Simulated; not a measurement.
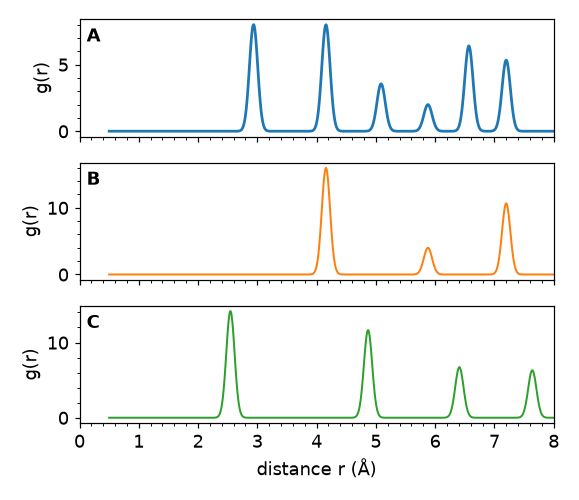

Partial pair correlation functions g(r) computed from the static structure of PdS2, each distance broadened by a Gaussian of σ = 0.07 Å. It is based on the end point of a relaxation with DFT, PBEsol, plane waves, PAW; the starting structure was generated, so it need not be a known form of this composition.

```
Pd S
1.0
     5.87921    0.00000    0.00000
     0.00000    5.87921    0.00000
     0.00000    0.00000    5.87921
Pd S
4 8
Direct
  0.00000 0.00000 0.00000
  0.00000 0.50000 0.50000
  0.50000 0.00000 0.50000
  0.50000 0.50000 0.00000
  0.25000 0.75000 0.75000
  0.25000 0.25000 0.75000
  0.25000 0.25000 0.25000
  0.25000 0.75000 0.25000
  0.75000 0.75000 0.25000
  0.75000 0.25000 0.25000
  0.75000 0.25000 0.75000
  0.75000 0.75000 0.75000
```

**The panels are unlabelled. Name the pair for each.**

panel A is S–S (first distance 2.94 Å); panel B is Pd–Pd (first distance 4.16 Å); panel C is Pd–S (first distance 2.55 Å).

**Tabulate the first and second shells, merging distances less than 0.12 Å apart and averaging over sites.**

```json
{"pair": "S–S", "first shell (Å)": "2.94", "neighbours in it": "6 S per S", "second shell (Å)": "4.16", "neighbours in the second": "12"}
{"pair": "Pd–Pd", "first shell (Å)": "4.16", "neighbours in it": "12 Pd per Pd", "second shell (Å)": "5.88", "neighbours in the second": "6"}
{"pair": "Pd–S", "first shell (Å)": "2.55", "neighbours in it": "8 S per Pd", "second shell (Å)": "4.87", "neighbours in the second": "24"}
```

The PBEsol relaxation behind this (3 atoms in its input) took 2.4 s of wall time on 2 threads (processor not recorded). The command was `dft run input.yaml --threads 2 --pin off --max-ram 2211MiB --backend cpu --events-out ev --progress --plain --runs-dir out`. The program was a development build.
